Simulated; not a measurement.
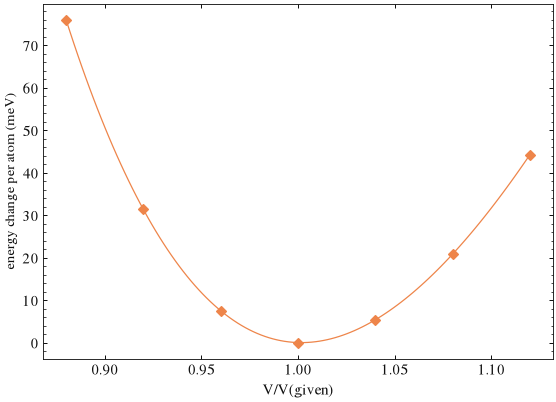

The plot gives the computed energy change per atom against V/V(given) for Si, space group P6_3/mmc (No. 194).

Structure:
```
Si
1.0
     2.62525    0.00000    0.00000
    -1.31263    2.27353    0.00000
     0.00000    0.00000    4.59822
Si
2
Cartesian
  0.0000 1.5157 1.1496
  1.3126 0.7578 3.4487
```

Calculation: plane-wave DFT, scalar-relativistic PAW made under PBE with cores redone for the functional, no dispersion; the given relaxed cell is scaled uniformly, energy at zero smearing counts from the unscaled cell, pressure at the given Fermi-Dirac smearing is positive in compression. Level: r2SCAN, no spin polarisation.

```tsv
setting	value
wave cutoff	500 eV
smearing width	0.1 eV
k mesh	15×15×8
```

V(given) is 13.72 Å³/atom.

From this curve and the settings, what does the calculation give for the pressure at the same points?

The pressure falls from 16.66 GPa at V/V(given) 0.88 to −7.72 GPa at 1.12, and changes sign near 1.00.

```json
{"V/V(given)": "0.88", "pressure (GPa)": "16.66"}
{"V/V(given)": "0.92", "pressure (GPa)": "9.78"}
{"V/V(given)": "0.96", "pressure (GPa)": "4.42"}
{"V/V(given)": "1.00", "pressure (GPa)": "0.17"}
{"V/V(given)": "1.04", "pressure (GPa)": "-3.11"}
{"V/V(given)": "1.08", "pressure (GPa)": "-5.69"}
{"V/V(given)": "1.12", "pressure (GPa)": "-7.72"}
```

Time and hardware: 7 timed runs behind this (r2SCAN equation of state; inputs of 2 atoms) needed 5.2 to 12 s of wall time each (median 7.7 s), on one thread of Intel Xeon Platinum 8259CL (Skylake/Cascade Lake). Launch command: `dft run input.yaml --threads 1 --pin off --max-ram 3584MiB --backend cpu --events-out ev --progress --plain --runs-dir out`. The hosts were shared, and the program was a development build.
